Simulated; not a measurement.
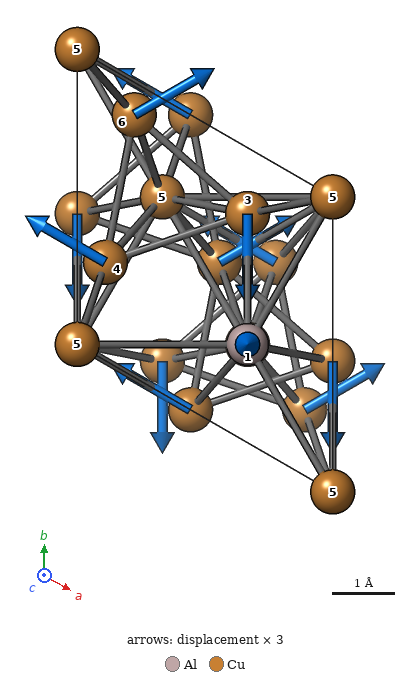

This is a relaxation of a crystal of AlCu2 (a generated structure, set up in R32). The starting structure is drawn; blue arrows show the displacements (the part carried along by the change of the cell is left out), 3 times their true length.

Style: ball-and-stick. Shown: the conventional cell (3 times the calculation's cell), along the c axis. Lengths and directions refer to the drawn axes.

Level of theory: DFT PBE, scalar-relativistic, plane waves, PAW. Set-up: plane-wave cutoff 420 eV; k-point mesh 12 × 12 × 12; occupations fermi dirac; smearing width 0.15 eV; no spin polarisation; cell and atoms relaxed; force threshold 0.001 eV/Å; at most 60 steps.

Q: Describe the change and its energy.

A: The largest moves relative to the cell, 0.51 Å, are those of Cu atoms. By element the largest moves are Cu 0.51 Å, Al 0.43 Å. Cell: a = b 4.820 → 4.640 Å (−3.7 %), c 11.826 → 12.471 Å (+5.5 %). Volume −2.3 %. Among the contacts that change: Cu–Cu 3.704 → 2.685 Å, Al–Al 2.906 → 2.679 Å, Cu–Cu 2.456 → 2.676 Å, Al–Cu 2.778 → 2.600 Å. The space group stays R32 (No. 155). The energy falls by 0.234 eV per cell of the calculation in 12 accepted moves (15 points after the start). The largest force component goes from 0.012 to under 0.0001 eV/Å. Pressure: 0.13 GPa at the start and 0.00 GPa at the end. The line search rejected the trial step at point 12 of the run, counted from 0. The SCF was repeated twice at an unchanged geometry on a basis and grid sized afresh for the cell, which shifted the energy by 0.5 meV per cell of the calculation at most. The run took 7.1 min on 4 threads of Arm Neoverse V1, on a shared host, peak memory 0.88 GiB.
